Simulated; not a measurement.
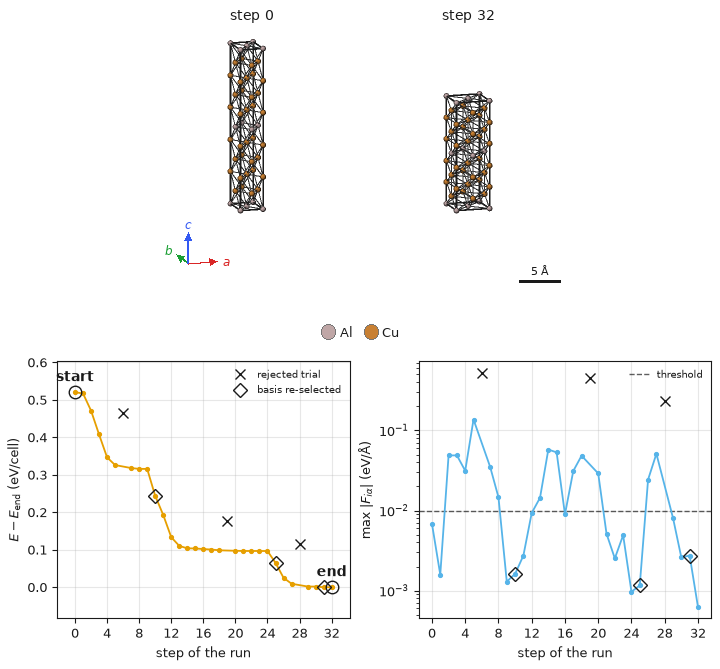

First and last geometry of a relaxation of a crystal of AlCu4 (a generated structure, set up in Fmmm), with the history of the run. Style: ball-and-stick. Shown: the conventional cell (4 times the calculation's cell), slightly off an axis. Lengths and directions refer to the drawn axes.

Computed with DFT PBE, scalar-relativistic, plane waves, PAW. (plane-wave cutoff 420 eV; k-point mesh 16 × 16 × 16; occupations gaussian; smearing width 0.1 eV; no spin polarisation; cell and atoms relaxed; force threshold 0.01 eV/Å; at most 80 steps)

Read the history and describe the run.

The run was cut off at its time limit before the relaxation converged, so the last structure is only a point on the way. The largest moves relative to the cell, 0.016 Å, are those of Cu atoms. Al stays in place. The volume changes by −1.7 %, with a 2.924 → 4.279 Å (+46.3 %), b 4.269 → 4.279 Å (+0.2 %), c 20.332 → 13.632 Å (−33.0 %). Near-neighbour distances that change, for instance: Cu–Cu 4.036 → 2.685 Å, Al–Cu 4.082 → 2.742 Å, Cu–Cu 4.096 → 2.779 Å, Cu–Cu 2.587 → 3.026 Å. The space group (tolerance 0.01 Å) goes from Fmmm (No. 69) to I4/mmm (No. 139). Over 26 accepted moves (32 points after the start) the energy falls by 0.521 eV per cell of the calculation. Largest force component: 0.0068 eV/Å at the start, 0.00063 eV/Å at the end. The pressure goes from −0.03 to 0.00 GPa. The line search rejected the trial steps at points 6, 19, 28 of the run, counted from 0. The SCF was repeated 3 times at an unchanged geometry on a basis and grid sized afresh for the cell, which shifted the energy by 71.9 meV per cell of the calculation at most.

```json
{"step": "0", "E − E(0), meV/atom": "0.00", "largest force component, eV/Å": "0.0068", "pressure, GPa": "-0.03", "volume, Å³/atom": "12.690", "note": ""}
{"step": "1", "E − E(0), meV/atom": "-0.65", "largest force component, eV/Å": "0.0016", "pressure, GPa": "0.00", "volume, Å³/atom": "12.681", "note": ""}
{"step": "2", "E − E(0), meV/atom": "-9.83", "largest force component, eV/Å": "0.0487", "pressure, GPa": "0.41", "volume, Å³/atom": "12.615", "note": ""}
{"step": "3", "E − E(0), meV/atom": "-22.54", "largest force component, eV/Å": "0.0488", "pressure, GPa": "0.86", "volume, Å³/atom": "12.546", "note": ""}
{"step": "4", "E − E(0), meV/atom": "-34.78", "largest force component, eV/Å": "0.0314", "pressure, GPa": "0.93", "volume, Å³/atom": "12.458", "note": ""}
{"step": "5", "E − E(0), meV/atom": "-38.88", "largest force component, eV/Å": "0.1368", "pressure, GPa": "-2.37", "volume, Å³/atom": "12.604", "note": ""}
{"step": "6", "E − E(0), meV/atom": "-10.91", "largest force component, eV/Å": "0.5251", "pressure, GPa": "2.59", "volume, Å³/atom": "12.357", "note": "rejected"}
{"step": "7", "E − E(0), meV/atom": "-40.47", "largest force component, eV/Å": "0.0351", "pressure, GPa": "1.15", "volume, Å³/atom": "12.343", "note": ""}
{"step": "8", "E − E(0), meV/atom": "-40.92", "largest force component, eV/Å": "0.0147", "pressure, GPa": "0.10", "volume, Å³/atom": "12.400", "note": ""}
{"step": "9", "E − E(0), meV/atom": "-40.93", "largest force component, eV/Å": "0.0013", "pressure, GPa": "-0.01", "volume, Å³/atom": "12.417", "note": ""}
{"step": "10", "E − E(0), meV/atom": "-55.31", "largest force component, eV/Å": "0.0016", "pressure, GPa": "1.96", "volume, Å³/atom": "12.417", "note": "same geometry, new basis"}
{"step": "11", "E − E(0), meV/atom": "-65.51", "largest force component, eV/Å": "0.0027", "pressure, GPa": "1.30", "volume, Å³/atom": "12.462", "note": ""}
{"step": "12", "E − E(0), meV/atom": "-77.40", "largest force component, eV/Å": "0.0093", "pressure, GPa": "0.79", "volume, Å³/atom": "12.480", "note": ""}
{"step": "13", "E − E(0), meV/atom": "-82.03", "largest force component, eV/Å": "0.0144", "pressure, GPa": "0.38", "volume, Å³/atom": "12.489", "note": ""}
{"step": "15", "E − E(0), meV/atom": "-83.41", "largest force component, eV/Å": "0.0532", "pressure, GPa": "-0.39", "volume, Å³/atom": "12.543", "note": ""}
{"step": "16", "E − E(0), meV/atom": "-83.71", "largest force component, eV/Å": "0.0090", "pressure, GPa": "0.15", "volume, Å³/atom": "12.484", "note": ""}
{"step": "17", "E − E(0), meV/atom": "-84.00", "largest force component, eV/Å": "0.0311", "pressure, GPa": "0.38", "volume, Å³/atom": "12.439", "note": ""}
{"step": "18", "E − E(0), meV/atom": "-84.39", "largest force component, eV/Å": "0.0484", "pressure, GPa": "0.80", "volume, Å³/atom": "12.305", "note": ""}
{"step": "19", "E − E(0), meV/atom": "-68.90", "largest force component, eV/Å": "0.4452", "pressure, GPa": "-3.11", "volume, Å³/atom": "12.564", "note": "rejected"}
{"step": "20", "E − E(0), meV/atom": "-84.64", "largest force component, eV/Å": "0.0291", "pressure, GPa": "-0.40", "volume, Å³/atom": "12.450", "note": ""}
{"step": "22", "E − E(0), meV/atom": "-84.74", "largest force component, eV/Å": "0.0025", "pressure, GPa": "-0.03", "volume, Å³/atom": "12.421", "note": ""}
{"step": "23", "E − E(0), meV/atom": "-84.76", "largest force component, eV/Å": "0.0049", "pressure, GPa": "-0.10", "volume, Å³/atom": "12.419", "note": ""}
{"step": "24", "E − E(0), meV/atom": "-84.77", "largest force component, eV/Å": "0.0010", "pressure, GPa": "0.00", "volume, Å³/atom": "12.412", "note": ""}
{"step": "25", "E − E(0), meV/atom": "-91.06", "largest force component, eV/Å": "0.0012", "pressure, GPa": "1.06", "volume, Å³/atom": "12.412", "note": "same geometry, new basis"}
{"step": "26", "E − E(0), meV/atom": "-99.06", "largest force component, eV/Å": "0.0243", "pressure, GPa": "2.00", "volume, Å³/atom": "12.301", "note": ""}
{"step": "27", "E − E(0), meV/atom": "-102.24", "largest force component, eV/Å": "0.0511", "pressure, GPa": "1.63", "volume, Å³/atom": "12.328", "note": ""}
{"step": "29", "E − E(0), meV/atom": "-103.73", "largest force component, eV/Å": "0.0081", "pressure, GPa": "-0.01", "volume, Å³/atom": "12.471", "note": ""}
{"step": "30", "E − E(0), meV/atom": "-103.74", "largest force component, eV/Å": "0.0026", "pressure, GPa": "-0.02", "volume, Å³/atom": "12.471", "note": ""}
{"step": "31", "E − E(0), meV/atom": "-104.11", "largest force component, eV/Å": "0.0027", "pressure, GPa": "0.08", "volume, Å³/atom": "12.471", "note": "same geometry, new basis"}
{"step": "32", "E − E(0), meV/atom": "-104.12", "largest force component, eV/Å": "0.0006", "pressure, GPa": "0.00", "volume, Å³/atom": "12.479", "note": ""}
```

The PBE cell relaxation behind this (5 atoms in its input) was stopped at its time limit after 1.9 h of wall time on one thread of AMD EPYC (Zen 3), with a peak memory of 1.4 GiB. The command was `dft run input.yaml --threads 1 --pin off --max-ram 2560MiB --backend cpu --events-out ev --progress --plain --runs-dir out`. The host was shared, and the program was a development build.
